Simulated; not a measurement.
LaC₂: several calculations on one system

### Relaxation

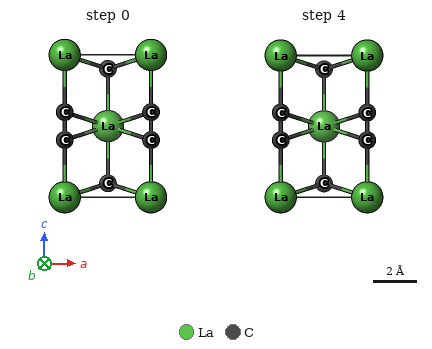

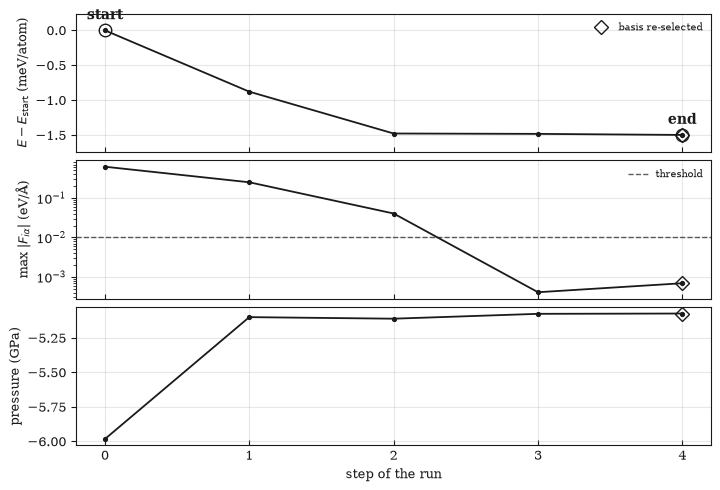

First and last geometry of a relaxation of crystalline LaC₂ (built on the CaC2 type), with the history of the run. A ball-and-stick model of the conventional cell (2 times the calculation's cell), seen along the b axis. Lengths and directions refer to the drawn axes.

Case: volume × 1.070.

The calculation used an electronic-structure code, DFT PBE, scalar-relativistic, plane waves, PAW.

Input
```yaml
crystal:
  lattice:
    - [-2.0269577611, 2.0269577611, 3.3424666354]
    - [2.0269577611, -2.0269577611, 3.3424666354]
    - [2.0269577611, 2.0269577611, -3.3424666354]
  atoms:
    - { symbol: La, position: [0.0, 0.0, 0.0] }
    - { symbol: C, position: [0.4021033797, 0.4021033797, 0.0] }
    - { symbol: C, position: [0.5978966203, 0.5978966203, 0.0] }
basis:
  ecutwfc: 420
  ecutrho_ratio: 4
kpoints:
  mp_grid: { grid: [12, 12, 12] }
hamiltonian:
  xc: pbe
scf:
  occupations: { method: gaussian, width: 0.05 }
output:
  forces: true
  stress: true
  eigenvalues: true
relax:
  f_tol: 0.01
  max_steps: 40
  cell: { stress_tol: 0.1, fix: [volume] }
```

Command:
```bash
dft run input.yaml --threads 2 --pin off --max-ram 2662MiB --backend cpu --events-out ev --progress --plain --runs-dir out
```

Q: Did the run converge, and what did it change?

A: It converged. The energy falls by 1.5 meV per atom in 3 accepted moves (4 points after the start). The largest force component goes from 0.62 to 0.00069 eV/Å. The pressure goes from −5.98 to −5.07 GPa. The SCF was repeated once at an unchanged geometry on a basis and grid sized afresh for the cell, which shifted the energy by less than 0.05 meV per atom at most. No atom moves by more than 0.005 Å relative to the cell. The drawn cell changes at constant volume: a = b 4.054 → 4.063 Å (+0.2 %), c 6.685 → 6.656 Å (−0.4 %). Near-neighbour distances that change, for instance: C2–C3 1.309 → 1.297 Å, La1–C2 2.688 → 2.679 Å, La1–C2 (another image) 2.940 → 2.945 Å. The space group stays I4/mmm (No. 139).

```csv
step,"E − E(0), meV/atom","largest force component, eV/Å","pressure, GPa",note
0,0.00,0.6226,-5.98,
1,-0.88,0.2509,-5.10,
2,-1.48,0.0405,-5.11,
3,-1.48,0.0004,-5.08,
4,-1.50,0.0007,-5.07,"same geometry, new basis"
```

### Relaxation

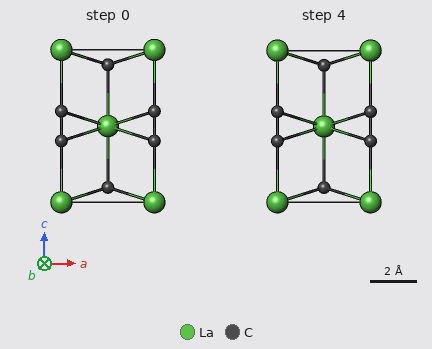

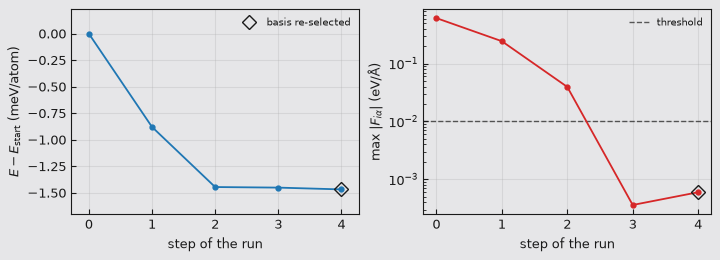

First and last geometry of a relaxation of solid LaC2 (built on the CaC2 type), with the history of the run. A ball-and-stick model of the conventional cell (2 times the calculation's cell), seen along the b axis. Lengths and directions refer to the drawn axes.

Case: volume × 1.100.

Theory: DFT PBE, scalar-relativistic, plane waves, PAW.

Input file:
```yaml
crystal:
  lattice:
    - [-2.0501425283, 2.0501425283, 3.3589015608]
    - [2.0501425283, -2.0501425283, 3.3589015608]
    - [2.0501425283, 2.0501425283, -3.3589015608]
  atoms:
    - { symbol: La, position: [0.0, 0.0, 0.0] }
    - { symbol: C, position: [0.4025526107, 0.4025526107, 0.0] }
    - { symbol: C, position: [0.5974473893, 0.5974473893, 0.0] }
basis:
  ecutwfc: 420
  ecutrho_ratio: 4
kpoints:
  mp_grid: { grid: [12, 12, 12] }
hamiltonian:
  xc: pbe
scf:
  occupations: { method: gaussian, width: 0.05 }
output:
  forces: true
  stress: true
  eigenvalues: true
relax:
  f_tol: 0.01
  max_steps: 40
  cell: { stress_tol: 0.1, fix: [volume] }
```

Launched with:
```bash
dft run input.yaml --threads 2 --pin off --max-ram 2662MiB --backend cpu --events-out ev --progress --plain --runs-dir out
```

Q: Read the history and describe the run.

A: It converged. The atoms keep their places relative to the cell (all moves are under 0.005 Å). The drawn cell changes at constant volume: a = b 4.100 → 4.110 Å (+0.2 %), c 6.718 → 6.687 Å (−0.5 %). Near-neighbour distances that change, for instance: C2–C3 1.309 → 1.298 Å, La1–C2 2.704 → 2.695 Å, La1–C2 (another image) 2.972 → 2.977 Å. The space group stays I4/mmm (No. 139). After 3 accepted moves (4 points after the start) the energy has fallen by 1.5 meV per atom. The largest force component goes from 0.61 to 0.0006 eV/Å. Pressure: −7.57 GPa at the start and −6.68 GPa at the end. At 1 point the geometry stayed and the basis and grid were re-selected for the new cell (energy shift of less than 0.05 meV per atom at most each time). Cost: 19 s on 2 threads of Arm Neoverse V2, with other jobs on the host, peak memory 0.43 GiB.

### A change

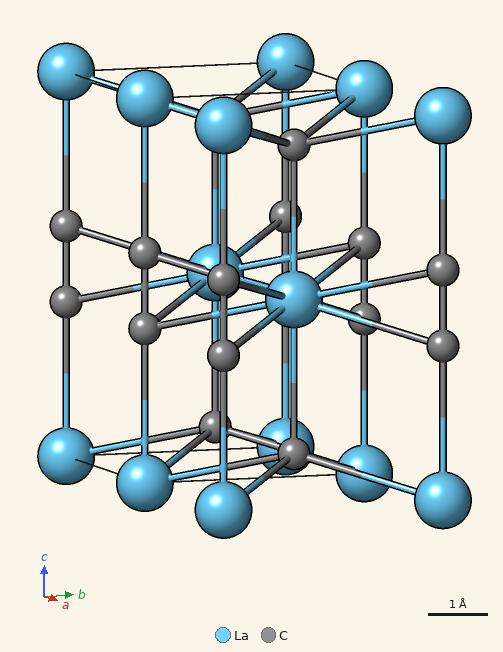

This is solid LaC2 (built on the CaC2 type). Style: ball-and-stick. Shown: the conventional cell (2 times the calculation's cell), repeated 2 × 1 × 1 with one cell outlined, slightly off an axis. Lengths and directions refer to the drawn axes.

All numbers below come from DFT PBE, scalar-relativistic, plane waves, PAW. (plane-wave cutoff 420 eV; k-point mesh 12 × 12 × 12; occupations gaussian; smearing width 0.05 eV; no spin polarisation)

Change: The cell is strained by +2.3 % roughly along [3 −1 −1], +0.3 % roughly along [1 2 1], −0.7 % along [1 −3 2] (volume +1.8 %) and atoms are displaced by up to 0.24 Å (root mean square over those that move 0.18 Å) relative to the cell: C3 0.24 Å along [2 2 1], La1 0.18 Å roughly along [−3 −1 −1]. No relaxation follows.

The input:
```yaml
crystal:
  lattice:
    - [-2.0444116308, 1.9987294989, 3.3194166561]
    - [1.9834641962, -1.9572456571, 3.2578006468]
    - [2.0400292029, 1.9528632293, -3.2944626687]
  atoms:
    - { symbol: La, position: [-0.0248894247, -0.0465516716, -0.0569072699] }
    - { symbol: C, position: [0.3728458219, 0.3921702144, -0.0138095696] }
    - { symbol: C, position: [0.6520436028, 0.6543814572, 0.0707168394] }
basis:
  ecutwfc: 420
  ecutrho_ratio: 4
kpoints:
  mp_grid: { grid: [12, 12, 12] }
hamiltonian:
  xc: pbe
scf:
  occupations: { method: gaussian, width: 0.05 }
output:
  forces: true
  stress: true
  eigenvalues: true
```

Launched with:
```bash
dft run input.yaml --threads 2 --pin off --max-ram 2662MiB --backend cpu --events-out ev --progress --plain --runs-dir out
```

### Predict the response.

Among the bonded contacts that change: C–La 2.869 → 2.594 to 3.279 Å, C–C 1.295 → 1.522 Å, C–La 2.638 → 2.496 to 2.612 Å. The space group (tolerance 0.01 Å) goes from I4/mmm (No. 139) to P1 (No. 1). Energy change: +410 meV per atom. The pressure goes from 0.0 to −8.0 GPa. The principal stresses (compression positive) are 3.2 GPa roughly along [1 2 0], −2.2 GPa along [2 −1 0], −25.0 GPa roughly along [0 1 3]. The largest force is 7.3 eV/Å, on C3, along [−1 −1 −3]. The forces point partly back along the displacements (cosine −0.68).

Drawn alike, the variant:

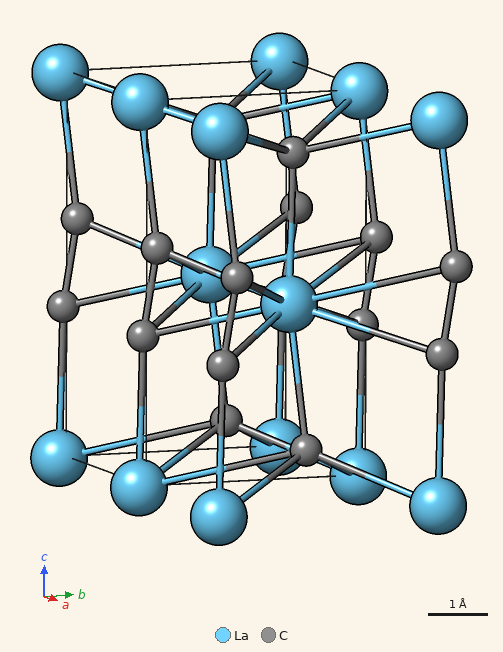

### Distortion

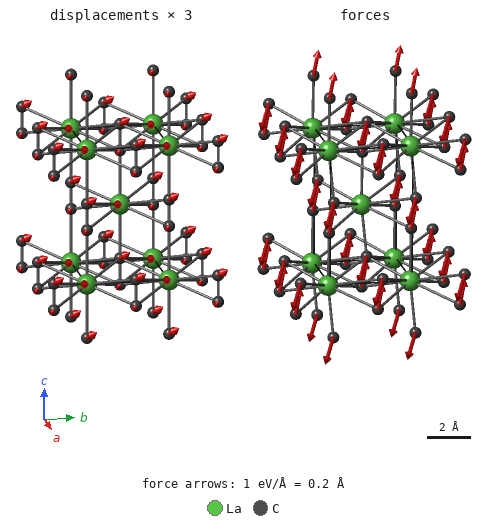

Left: solid LaC2 (built on the CaC2 type), with red arrows for the displacements applied to it (without the part that the change of the cell carries along). Right: the displaced structure with the computed forces. Besides, the cell is strained by +2.3 % roughly along [3 −1 −1], +0.3 % roughly along [1 2 1], −0.7 % along [1 −3 2] (volume +1.8 %). A ball-and-stick model of the conventional cell (2 times the calculation's cell), seen slightly off an axis. Lengths and directions refer to the drawn axes.

Method: DFT PBE, scalar-relativistic, plane waves, PAW. Settings: plane-wave cutoff 420 eV; k-point mesh 12 × 12 × 12; occupations gaussian; smearing width 0.05 eV; no spin polarisation.

**How do the forces relate to the distortion?**

Atoms are displaced by up to 0.24 Å (root mean square over those that move 0.18 Å) relative to the cell: La 0.18 Å roughly along [−3 −1 −1]. No relaxation follows. It costs 410 meV per atom. Pressure: 0.0 GPa before, −8.0 GPa after. The principal stresses (compression positive) are 3.2 GPa roughly along [1 2 0], −2.2 GPa along [2 −1 0], −25.0 GPa roughly along [0 1 3]. The largest force is 7.3 eV/Å, on a C atom. The forces point partly back along the displacements (cosine −0.68). Among the bonded contacts that change: C–La 2.869 → 2.594 to 3.279 Å, C–C 1.295 → 1.522 Å, C–La 2.638 → 2.496 to 2.612 Å. The space group (tolerance 0.01 Å) goes from I4/mmm (No. 139) to P1 (No. 1).
